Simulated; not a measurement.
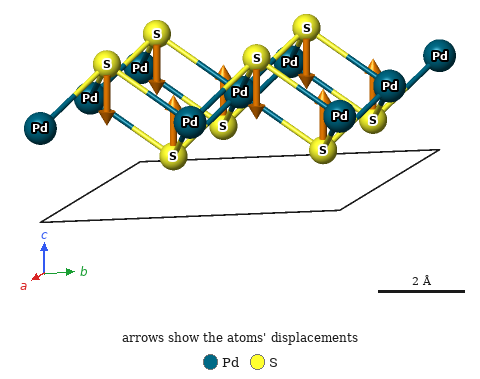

One vibrational mode of a free-standing layer of PdS2 (a generated structure) at the zone centre. The orange arrows are the displacements of the atoms (eigenvector over the root of the mass), of arbitrary overall length and sign. Style: ball-and-stick. Shown: the 2 × 2 repeat of the cell, outlined in the plane, without the vacuum, slightly off an axis.

Level of theory: DFT PBE, scalar-relativistic, plane waves, PAW.

Input file:
```yaml
crystal:
  lattice:
    - [3.5523119599, 3.261e-07, 0.0]
    - [-1.7761562624, 3.0763922364, 0.0]
    - [0.0, 0.0, 29.56084916]
  atoms:
    - { symbol: Pd, position: [0.0, 0.0, 0.2875424841] }
    - { symbol: S, position: [0.6666666667, 0.3333333333, 0.3295142843] }
    - { symbol: S, position: [0.3333333333, 0.6666666667, 0.2455706839] }
  periodic: [true, true, false]
basis:
  ecutwfc: 420
kpoints:
  mp_grid: { grid: [12, 12, 1] }
hamiltonian:
  xc: pbe
scf:
  occupations: { method: fixed }
output:
  eigenvalues: true
phonons:
  method: dfpt
  eigenvectors: true
  qmesh: [3, 3, 1]
  temperatures: { t_max: 1000, t_step: 100 }
  qpath:
    path:
      - [[0.0, 0.0, 0.0], [0.5, 0.0, 0.0], [0.33333333, 0.33333333, 0.0], [0.0, 0.0, 0.0], [0.0, 0.0, 0.5], [0.5, 0.0, 0.5], [0.33333333, 0.33333333, 0.5], [0.0, 0.0, 0.5]]
      - [[0.5, 0.0, 0.5], [0.5, 0.0, 0.0]]
      - [[0.33333333, 0.33333333, 0.5], [0.33333333, 0.33333333, 0.0]]
    npoints: 8
```

Run as
```bash
dft run input.yaml --threads 1 --pin off --max-ram 2048MiB --backend cpu --events-out ev --progress --plain --runs-dir out
```

Frequencies are those without the non-analytic (LO–TO) term.

Describe the mode and give its frequency.

This is the A₁g mode at 8.92 THz, optical level 2 of 4, counted from below, Raman-active by symmetry. The Pd atoms stay at rest; all motion is along c of the drawn cell; atoms of one kind move against one another, with no net shift of their sublattice.

Run time: the PBE phonon run behind this took 13 min (wall time) on one thread of Arm Neoverse V2, with a peak memory of 1.2 GiB. The host was shared, so the time is rough. The program was a development build.
